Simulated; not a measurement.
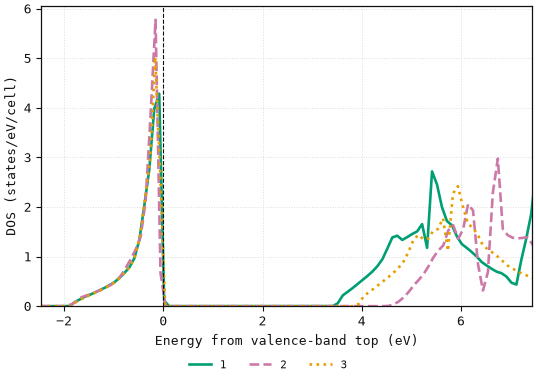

Total densities of states of KH, space group Fm-3m (No. 225), 2 atoms in the cell, by three methods on the same cell. Each is counted from its own valence-band top.

Q: Which curve is which? The methods: HSE06, PBE, r2SCAN.

A: 1 is PBE; 2 is HSE06; 3 is r2SCAN. PBE gives a gap of 3.43 eV, HSE06 gives a gap of 4.49 eV and r2SCAN gives a gap of 3.87 eV.

Settings. PBE: DFT PBE, scalar-relativistic, plane waves, PAW, no spin polarisation, 8×8×8 k mesh, 420 eV cutoff, Gaussian smearing of 0.02 eV. HSE06: DFT HSE06, scalar-relativistic, plane waves, PAW, no spin polarisation, 6×6×6 k mesh, 420 eV cutoff, Gaussian smearing of 0.02 eV. r2SCAN: DFT r2SCAN, scalar-relativistic, plane waves, PAW, no spin polarisation, 8×8×8 k mesh, 500 eV cutoff, Gaussian smearing of 0.02 eV.

Wall time of the runs with 2 atoms in the input: PBE single point, 12 s; r2SCAN single point, 19 s; HSE06 single point, 4.2 min. They ran on one thread of Arm Neoverse N1. This isn't a like-for-like benchmark. The hosts were shared, so the times are rough. The program was a development build.
